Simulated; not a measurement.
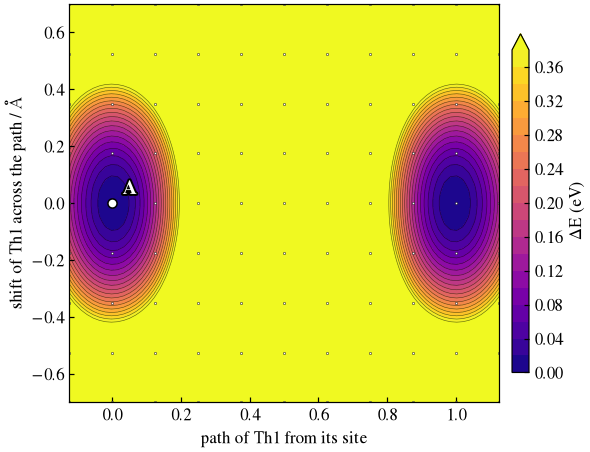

Th (Fm-3m phase) with one Th vacancy (7 atoms in the cell). An atom moved over a plane that holds its own site and a neighbouring vacancy (x, y and z along the cube axes). The first coordinate is: path of Th1 from its site (0) to the vacancy (1), 3.566 Å; the second: shift of Th1 across the path, along the Cartesian direction [−1 1 0]. Nothing is relaxed (all other atoms held at the sites of the perfect crystal). The grid has 11 × 9 points; 25 points were computed and 74 follow by symmetry. Points are written as (first, second). Energies: eV per cell, counted from the lowest grid point. Theory: DFT PBE, scalar-relativistic, plane waves, PAW. Settings: cutoff 420 eV, k-mesh 6×6×6, gaussian smearing 0.15 eV, no spin polarisation.

In the figure: filled contours, dots at the grid points, one colour for all values above the top of the scale, the well A. Between grid points the surface is interpolated.

Estimate the position of the minimum and the force constants in these coordinates. Take the well at A.

The interpolated minimum is at the first coordinate ≈ 0.000, the second coordinate ≈ 0.000 Å. The curvatures there are about 19 eV and 4.3 eV/Å², with a cross term of about 0 eV/Å (per cell of 7 atoms). Round the minimum the two coordinates are nearly uncoupled.

Timing: the run behind this (7 atoms in its input) took 10 min of wall time on 4 threads of Arm Neoverse V1. The command was `dft run input.yaml --threads 4 --pin off --max-ram 10240MiB --backend cpu --events-out ev --progress --plain --runs-dir out`. The host was shared with other jobs. The program was a development build.
